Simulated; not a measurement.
## Band-structure calculation, with input and output: Ga$_{2}$AsP

The run: band-structure calculation of Ga$_{2}$AsP (8 atoms in the cell). Method and program: DFT, PBE, plane waves, PAW, no spin polarisation.

The structure was built on a prototype by a generator; it need not be a known phase. The geometry comes from this level: r2SCAN. Figures and captions count atoms from 1; the log counts them from 0 in places.

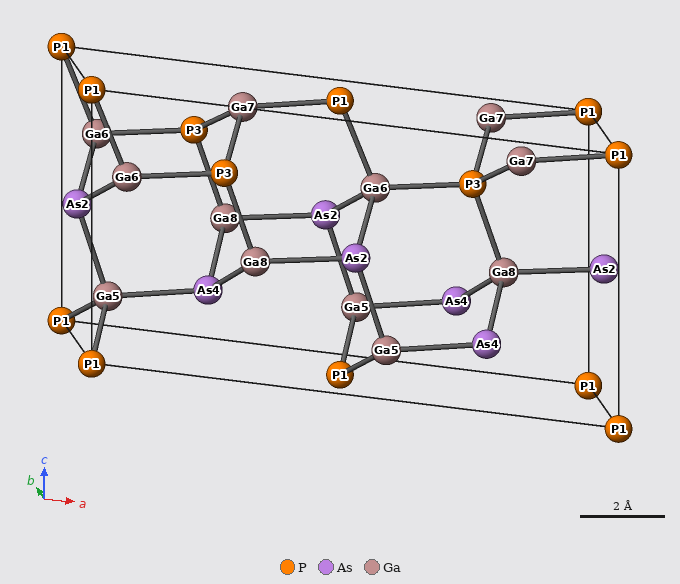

The structure as given in the input (ball-and-stick view of the cell 2 times as large as that of the calculation, set on its symmetry axes, seen slightly off an axis; atoms are numbered from 1 in the order of the input). An atom can appear more than once, as a periodic image. Near neighbours in the periodic cell (some may lie outside the picture): P has 4 Ga at 2.36 to 2.38 Å; As has 4 Ga at 2.43 to 2.45 Å; Ga has 2 As at 2.44 to 2.45 Å and 2 P at 2.37 to 2.38 Å; Ga has 1 As at 2.45 Å and 3 P at 2.37 to 2.38 Å; Ga has 3 As at 2.43 to 2.44 Å and 1 P at 2.36 Å.

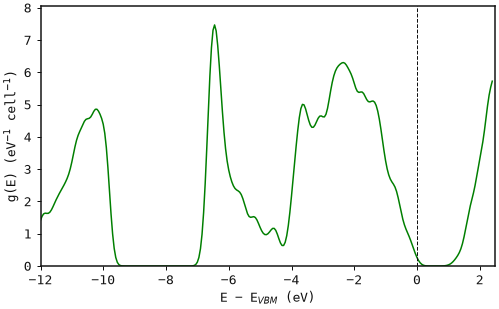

Density of states (the curve is built from the levels of the k mesh with Gaussians 0.3 eV wide, which also blur the band edges), with energies from the valence-band top. There is a gap of 1.09 eV on the k-point mesh. The curves stop near 1.9 eV above the Fermi level, where the computed bands end. Small ripples come from the finite k-point mesh.

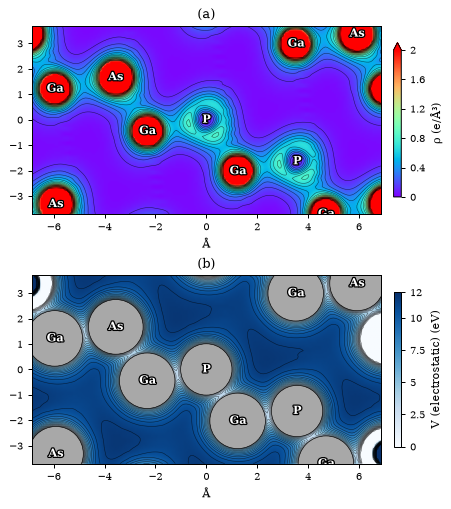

(a) valence electron density; (b) electrostatic potential energy of an electron on the (010) plane of the conventional cell. Grey discs, where drawn, cover atomic cores. Ga–P (2.36 Å): the density is about 0.54 e/Å³ at the midpoint. Ga–As (2.44 Å): ρ is about 0.5 e/Å³ halfway. Away from the nuclei the density in this plane falls to 0.01 e/Å³ at its lowest. Outside the cores the potential energy rises away from the atoms and is highest about 2.4 Å from the nearest atoms; outside the discs it spans about 11 eV, and its zero is arbitrary. In a PAW calculation such maps are meaningful between the atoms, not at the nuclei.

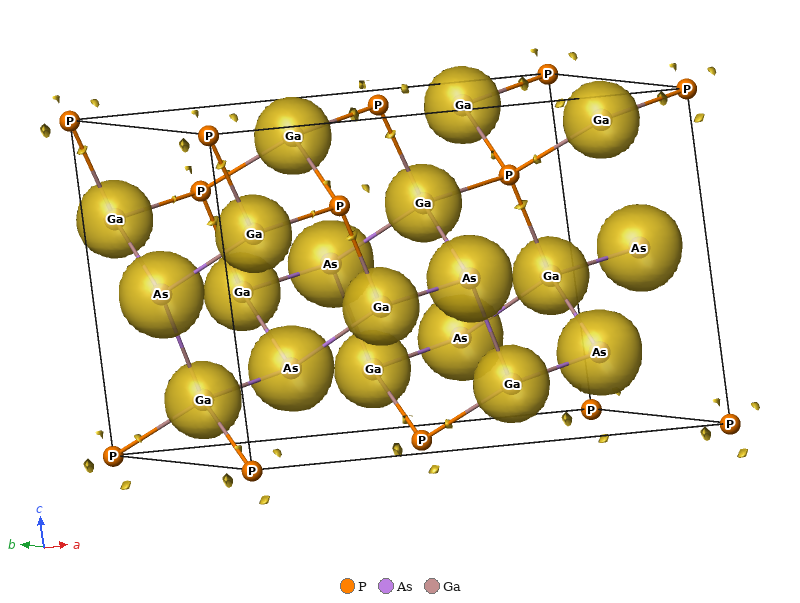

Isosurface of the valence charge density (pseudo) at 0.8 e/Å³ (yellow), seen at an oblique angle. Sticks mark near contacts. The outline is the cell set on symmetry axes. At this value the density breaks into separate islands; it holds about 65 % of the electrons treated as valence (semicore included). It is pinched off along the Ga–P (2.36 Å) and Ga–As (2.43 Å) contacts. On the grid the lowest density along these lines, outside the cores, is 0.53 e/Å³ (Ga–P, 2.36 Å) and 0.49 e/Å³ (Ga–As, 2.43 Å).

These pictures come from the run below.

### Input
```yaml
crystal:
  lattice:
    - [6.5139498414, -1.9657064089, -0.0014427481]
    - [6.5139498414, 1.9657064089, -0.0014427481]
    - [-1.1858384758, 0.0, 6.7012650669]
  atoms:
    - { symbol: P, position: [0.0005498644, 0.0005498644, 0.0026931596] }
    - { symbol: As, position: [0.4994542426, 0.4994542426, 0.4977277843] }
    - { symbol: P, position: [0.7488715383, 0.7488715383, 0.2466773148] }
    - { symbol: As, position: [0.2510463591, 0.2510463591, 0.7529714462] }
    - { symbol: Ga, position: [0.4414241504, 0.4414241504, 0.8207088213] }
    - { symbol: Ga, position: [0.9335921194, 0.9335921194, 0.3045667054] }
    - { symbol: Ga, position: [0.1850474151, 0.1850474151, 0.0690514814] }
    - { symbol: Ga, position: [0.6900143106, 0.6900143106, 0.555603287] }
kpoints:
  mp_grid: { grid: [8, 8, 4] }
  band_path:
    path:
      - [[0.0, 0.0, 0.0], [-0.2734808287112, 0.2734808287112, -2.094327739751e-18]]
      - [[0.2734808287112, 0.7265191712888, 3.238561542887e-18], [0.5, 0.5, 3.238561542887e-18], [0.0, 0.0, 0.0], [0.5, 0.5, -0.5], [0.2656383720547, 0.7343616279453, -0.5]]
      - [[-0.2656383720547, 0.2656383720547, -0.5], [-1.046414549673e-20, -1.046414549673e-20, -0.5], [0.0, 0.0, 0.0]]
      - [[1.042899957589e-19, 0.5, -0.5], [0.0, 0.0, 0.0], [-1.896882711777e-17, 0.5, 1.619280771444e-18]]
    npoints: 10
hamiltonian:
  xc: pbe
scf:
  occupations: { method: fermi_dirac, width: 0.02 }
  n_extra_bands: 6
output:
  forces: true
  stress: true
  eigenvalues: true
  write_density: true
  write_potential: true
  elf: true
  volumetric_format: npy
```

Launched with:
```bash
dft run input.yaml --threads 4 --pin off --max-ram 6451MiB --backend cpu --events-out ev --progress --plain --runs-dir out
```

### Output
```
scf.n_extra_bands = 6 over 46 filled bands (N_el = 92.0): the run solves 52 bands
Engine: dft, aarch64-unknown-linux-gnu
Pseudopotentials: kind: paw
Pseudopotential: P, paw, valence charge 5, recommended cutoff 420 eV (normal), P.paw
Pseudopotential: As, paw, valence charge 15, recommended cutoff 420 eV (normal), As.paw
Pseudopotential: Ga, paw, valence charge 13, recommended cutoff 420 eV (normal), Ga.paw
Functional definition: PBE
  parameter kappa = 0.804
  parameter beta = 0.06672455060314922
  exchange = pbe_x(kappa = kappa, mu = beta*pi^2/3)
  correlation = pbe_c(beta = beta)
Crystal: 8 atoms, lattice volume = 171.606 Å³
Basis set: ecut = 420 eV, 3381 PW (Γ), exchange–correlation on 96×96×96 points (8 copies of the dense FFT grid, shifted against one another)
Bands: 52, of which v1, the nominal top of the filled ones, is band 46 counted from 1 (45 counted from 0)
Symmetry: 2 space group operations
Space group: Cm (ITA 8), of the structure as read, at distance tolerance 5.6e-5 Å
k-points: 78 of 256 (time reversal used)
Non-local potential: P, projectors of the file, l = 0: 2, l = 1: 2, l = 2: 2
Non-local potential: As, projectors of the file, l = 0: 2, l = 1: 2, l = 2: 3, l = 3: 1
Non-local potential: Ga, projectors of the file, l = 0: 2, l = 1: 2, l = 2: 3, l = 3: 1
PAW form: soft (Blöchl's): semilocal exchange-correlation on the pseudo side does not see the compensation charge
PAW one-centre angular grid: P, 110 points (default); XC on 64 Gauss nodes
PAW one-centre angular grid: As, 590 points (default); XC on 64 Gauss nodes
PAW one-centre angular grid: Ga, 590 points (default); XC on 64 Gauss nodes
Initial density: superposition of atomic densities (neutral atoms: chi_scale 0, normalization atom), corrected by the library's trained network
Initial wavefunctions: pseudopotential atomic-orbital guess
Functional: x = pbe(κ = 0.804, μ = 0.2195149727645171), c = pbe(β = 0.06672455060314922)
SCF iter   1: F=—  HF=-26358.743711 eV  |F-HF|=—  |Δ(HF+E_count)|=         —  Δρ=1.64e-3  dr2=7.65e-3  ethr=1.77e-3  ⟨swp⟩=7.4  Hψ=16193  notcnv=0
preconditioner: auto → Resta (q_TF=auto, 2.459 Å⁻¹)  ε∞=4.2  [insulator: Δε(μ)=1.085 eV  Ē_g=13.455 eV  σ=0.020 eV  W_gap=1.00  n_scr=44 (ndim 8)  ℏωp=24.1 eV  f_vac=0.043  D(μ)=0.00/eV (n_scr^D=0)  ε∞_Penn≈4.2]
SCF iter   2: F=—  HF=-26358.736026 eV  |F-HF|=—  |Δ(HF+E_count)|=   7.69e-3  Δρ=1.09e-3  dr2=2.31e-3  ethr=8.32e-6  ⟨swp⟩=2.7  Hψ=8173  notcnv=0  defer=114
SCF iter   3: F=—  HF=-26358.735697 eV  |F-HF|=—  |Δ(HF+E_count)|=   3.29e-4  Δρ=4.70e-4  dr2=6.64e-4  ethr=2.51e-6  ⟨swp⟩=2.0  Hψ=6712  notcnv=0  defer=114
SCF iter   4: F=—  HF=-26358.735792 eV  |F-HF|=—  |Δ(HF+E_count)|=   9.52e-5  Δρ=1.85e-4  dr2=7.26e-5  ethr=7.22e-7  ⟨swp⟩=2.0  Hψ=5188  notcnv=0  defer=114
SCF iter   5: F=—  HF=-26358.735871 eV  |F-HF|=—  |Δ(HF+E_count)|=   7.90e-5  Δρ=5.23e-5  dr2=7.07e-6  ethr=7.89e-8  ⟨swp⟩=2.0  Hψ=6750  notcnv=0  defer=114
SCF iter   6: F=—  HF=-26358.735883 eV  |F-HF|=—  |Δ(HF+E_count)|=   1.15e-5  Δρ=1.23e-5  dr2=2.52e-7  ethr=7.69e-9  ⟨swp⟩=2.0  Hψ=7455  notcnv=0  defer=114
SCF iter   7: F=—  HF=-26358.735883 eV  |F-HF|=—  |Δ(HF+E_count)|=   3.87e-7  Δρ=5.96e-6  dr2=5.33e-8  ethr=1.09e-10  ⟨swp⟩=15.2  Hψ=40097  notcnv=0
SCF iter   8: F=-26358.735883 eV  HF=-26358.735883 eV  |F-HF|=7.62e-9  |Δ(HF+E_count)|=   3.38e-9  Δρ=1.87e-6  dr2=4.46e-9  ethr=5.79e-11  ⟨swp⟩=8.8  Hψ=29032  notcnv=0
SCF 1 converged in 8 iterations: F = -26358.735883 eV  dr2 = 4.46e-9
  greatest PAW one-centre occupation: 0.999 electrons in one spin orbital (limit 2), on the As atom at site 3 (counted from 0), in its partial waves of l = 2
NSCF: frozen V_eff on 94 k-points
SCF converged after 8 iterations
Free energy (F): -26358.735883 eV
Harris-Foulkes:  -26358.735883 eV  (|F-HF|=7.62e-9)
Internal energy: -26358.735883 eV  (E = F + TS)
E sigma→0 (E₀):  -26358.735883 eV
Fermi energy:    8.225003 eV
--- Per-component energies (eV) ---
  E_band       = -747.356108
  E_kinetic    = 811.091804
  E_local      = -12672.728572  (includes V_loc(G=0)·N_el)
  E_nonlocal   = 426.010980
  E_hartree    = 6199.131379
  E_xc         = -558.327211
  E_vxc        = -512.833401  (∫ρ·V_xc dr)
  E_paw        = -12765.317509  (= ΣΔE_a)
  E_vpaw       = -1197.158197  (= ΣTr[D̂ρ^β])
  E_aug_tail   = -0.000444  (compensation charges beyond the density's cutoff)
  E_ewald      = -7798.596311
  E_smearing   = -0.000000  (= −TS)
  E_closure    = 0.000000  (closes the sum)
  Σ components = -26358.735883   (vs F -26358.735883, Δ=0.00e0)
--- Forces (eV/Å), atoms counted from 1 ---
  atom   1  P     -0.00100016    -0.00000000    -0.00212730
  atom   2  As    -0.00034679     0.00000000     0.00503547
  atom   3  P      0.00108324    -0.00000000    -0.01437281
  atom   4  As    -0.00295225    -0.00000000     0.01574595
  atom   5  Ga     0.02774630    -0.00000000     0.04533172
  atom   6  Ga    -0.02690685     0.00000000    -0.04568597
  atom   7  Ga    -0.02079747     0.00000000     0.03822670
  atom   8  Ga     0.02317504    -0.00000000    -0.04215469
  max |Σ_I F_I| component: 1.07e-6 eV/Å
--- Stress (GPa, compression-positive) ---
        2.644217      -0.000000       0.010680
       -0.000000       2.578510      -0.000000
        0.010680      -0.000000       2.672857
  P = ⅓ Tr σ = 2.6319 GPa (26.319 kbar)
--- Band table (eV; the first three rows and the last of 78) ---
  k-point 0: bands = ["-27.3229", "-27.3224", "-27.3210", "-27.3205", "-27.3204", "-27.3196", "-27.3131", "-27.3127", "-27.3100", "-27.3095", "-7.1224", "-7.1193", "-7.0972", "-7.0350", "-7.0335", "-7.0178", "-7.0112", "-6.9973", "-6.9825", "-6.9721", "-6.9715", "-6.9669", "-6.9633", "-6.9573", "-6.9486", "-6.9348", "-6.9147", "-6.9080", "-6.9026", "-6.8978", "-4.9577", "-3.1068", "-2.7365", "-2.6786", "0.9998", "1.4467", "1.4675", "4.4049", "4.4180", "5.5172", "5.5654", "6.5106", "6.5981", "7.6298", "7.6300", "7.6768", "8.7682", "8.9376", "9.9366", "9.9542", "11.4375", "11.4389"]
  k-point 1: bands = ["-27.3229", "-27.3224", "-27.3210", "-27.3205", "-27.3204", "-27.3196", "-27.3131", "-27.3127", "-27.3100", "-27.3095", "-7.1225", "-7.1145", "-7.0907", "-7.0330", "-7.0326", "-7.0286", "-7.0092", "-6.9960", "-6.9840", "-6.9743", "-6.9732", "-6.9638", "-6.9622", "-6.9575", "-6.9510", "-6.9376", "-6.9154", "-6.9088", "-6.9035", "-6.8983", "-4.7829", "-3.5344", "-2.9291", "-2.3859", "1.0898", "1.2229", "2.5551", "3.7030", "5.3450", "5.4784", "5.5385", "5.8036", "6.1034", "6.4358", "7.2824", "7.3197", "9.7455", "9.8534", "10.0829", "10.2452", "11.2235", "11.7804"]
  k-point 2: bands = ["-27.3229", "-27.3224", "-27.3210", "-27.3205", "-27.3204", "-27.3196", "-27.3131", "-27.3127", "-27.3100", "-27.3095", "-7.1198", "-7.1140", "-7.0761", "-7.0498", "-7.0299", "-7.0285", "-7.0075", "-6.9944", "-6.9861", "-6.9750", "-6.9742", "-6.9642", "-6.9577", "-6.9576", "-6.9548", "-6.9410", "-6.9162", "-6.9096", "-6.9043", "-6.8988", "-4.3431", "-4.2105", "-2.7256", "-2.5248", "1.2320", "1.3690", "3.9403", "3.9814", "4.1273", "4.3133", "5.6663", "5.9709", "6.3811", "6.4406", "6.6261", "6.7266", "9.9512", "10.1549", "10.5045", "10.5338", "11.2318", "11.3219"]
  k-point 77: bands = ["-27.3231", "-27.3222", "-27.3210", "-27.3205", "-27.3205", "-27.3194", "-27.3131", "-27.3126", "-27.3101", "-27.3094", "-7.1232", "-7.0978", "-7.0891", "-7.0730", "-7.0294", "-7.0093", "-7.0076", "-6.9945", "-6.9844", "-6.9766", "-6.9742", "-6.9628", "-6.9616", "-6.9566", "-6.9531", "-6.9408", "-6.9202", "-6.9102", "-6.9005", "-6.8970", "-3.9342", "-3.7561", "-3.4736", "-3.2664", "2.4658", "2.5945", "2.8223", "3.0359", "5.1166", "5.3397", "5.4027", "5.5170", "5.6433", "5.7786", "6.7445", "7.1713", "9.6835", "9.9032", "10.2203", "10.3365", "11.0542", "11.2026"]
```

### File rho_z.tsv
```
# z_ang	rho[e/angstrom^3]
# format = dft-planar-average/11
# lattice	6.513949841	-1.965706409	-0.001442748
# lattice	6.513949841	1.965706409	-0.001442748
# lattice	-1.185838476	0.000000000	6.701265067
# sites	8
# site	15	0.003969926	0.000000000	0.018045990
# site	33	5.916615012	0.000000000	3.333964640
# site	15	9.463703825	0.000000000	1.650889206
# site	33	2.377704270	0.000000000	5.045136855
# site	31	4.777601451	0.000000000	5.498513627
# site	31	11.801577558	0.000000000	2.038288347
# site	31	2.328895257	0.000000000	0.462198327
# site	31	8.330581463	0.000000000	3.721253865
0.000000	2.909593e-1
0.141779	4.227932e-1
0.283557	6.398196e-1
0.425336	8.112563e-1
0.567115	7.716566e-1
0.708894	5.667124e-1
0.850672	3.786520e-1
0.992451	2.833608e-1
1.134230	2.487727e-1
1.276008	2.382166e-1
1.417787	2.422273e-1
1.559566	2.750293e-1
1.701344	3.749384e-1
1.843123	5.698411e-1
1.984902	7.743118e-1
2.126681	8.056854e-1
2.268459	6.318804e-1
2.410238	4.225374e-1
2.552017	3.013657e-1
2.693795	2.672896e-1
2.835574	2.990043e-1
2.977353	4.032569e-1
3.119131	5.797068e-1
3.260910	7.792966e-1
3.402689	9.367448e-1
3.544468	1.038534e0
3.686246	1.071560e0
3.828025	9.547397e-1
3.969804	6.933708e-1
4.111582	4.419666e-1
4.253361	3.027377e-1
4.395140	2.581132e-1
4.536919	2.761261e-1
4.678697	3.603090e-1
4.820476	5.180497e-1
4.962255	7.085239e-1
5.104033	8.521868e-1
5.245812	9.227912e-1
5.387591	9.720884e-1
5.529369	9.831647e-1
5.671148	8.503273e-1
5.812927	6.008176e-1
5.954706	3.897123e-1
6.096484	2.830376e-1
6.238263	2.435537e-1
6.380042	2.295685e-1
6.521820	2.269191e-1
6.663599	2.398304e-1
```

### File v_z.tsv
```
# z_ang	v_es[eV]	v_tot[eV]
# format = dft-planar-average/11
# xc	pbe
# density_cutoff_ev	1680
# datasets	P=:simpson_from_first_knot:soft	As=:simpson_from_first_knot:soft	Ga=:simpson_from_first_knot:soft
# lattice	6.513949841	-1.965706409	-0.001442748
# lattice	6.513949841	1.965706409	-0.001442748
# lattice	-1.185838476	0.000000000	6.701265067
# sites	8
# site	15	0.003969926	0.000000000	0.018045990
# site	33	5.916615012	0.000000000	3.333964640
# site	15	9.463703825	0.000000000	1.650889206
# site	33	2.377704270	0.000000000	5.045136855
# site	31	4.777601451	0.000000000	5.498513627
# site	31	11.801577558	0.000000000	2.038288347
# site	31	2.328895257	0.000000000	0.462198327
# site	31	8.330581463	0.000000000	3.721253865
0.000000	2.702839e0	-6.648333e0
0.141779	2.615020e0	-6.839940e0
0.283557	2.922497e0	-6.573865e0
0.425336	3.574182e0	-5.927080e0
0.567115	4.406234e0	-5.094594e0
0.708894	5.167124e0	-4.314547e0
0.850672	5.575861e0	-3.840604e0
0.992451	5.474806e0	-3.834672e0
1.134230	4.942599e0	-4.269540e0
1.276008	4.166833e0	-5.022843e0
1.417787	3.380062e0	-5.877120e0
1.559566	2.761878e0	-6.620390e0
1.701344	2.459782e0	-7.035819e0
1.843123	2.547504e0	-6.998063e0
1.984902	3.022301e0	-6.507748e0
2.126681	3.806854e0	-5.681052e0
2.268459	4.709079e0	-4.732864e0
2.410238	5.419080e0	-3.956781e0
2.552017	5.740980e0	-3.542294e0
2.693795	5.860264e0	-3.328608e0
2.835574	6.005554e0	-3.153786e0
2.977353	6.135064e0	-3.073757e0
3.119131	6.153245e0	-3.160098e0
3.260910	6.062253e0	-3.396901e0
3.402689	5.877364e0	-3.716628e0
3.544468	5.597989e0	-4.074075e0
3.686246	5.292918e0	-4.384002e0
3.828025	5.082225e0	-4.527967e0
3.969804	5.095460e0	-4.400985e0
4.111582	5.339195e0	-4.031478e0
4.253361	5.655981e0	-3.585364e0
4.395140	5.938748e0	-3.179008e0
4.536919	6.207411e0	-2.847758e0
4.678697	6.438608e0	-2.636210e0
4.820476	6.494013e0	-2.657375e0
4.962255	6.375708e0	-2.902419e0
5.104033	6.150086e0	-3.280514e0
5.245812	5.825971e0	-3.730112e0
5.387591	5.455507e0	-4.165583e0
5.529369	5.149188e0	-4.467118e0
5.671148	5.036103e0	-4.520796e0
5.812927	5.187581e0	-4.287920e0
5.954706	5.499787e0	-3.876134e0
6.096484	5.637348e0	-3.608766e0
6.238263	5.356206e0	-3.765773e0
6.380042	4.717993e0	-4.347132e0
6.521820	3.919573e0	-5.179535e0
6.663599	3.174894e0	-6.035402e0
```

### Results in brief

| quantity | value |
| --- | --- |
| outcome | converged |
| space group (tolerance 0.01 Å) | Cm (8) |
| electrons treated | 92 |
| free energy | −26358.7359 eV |
| Fermi energy | 8.225 eV |
| gap on the k-point mesh | 1.09 eV |
| pressure | 2.63 GPa |
| largest force (length of the vector) | 0.053 eV/Å |
| hardware | 4 threads of Arm Neoverse V2, 24 GiB of memory available, shared host |
| wall time | 43 s (CPU time 2.9 min) |
| peak memory | 1 GiB |
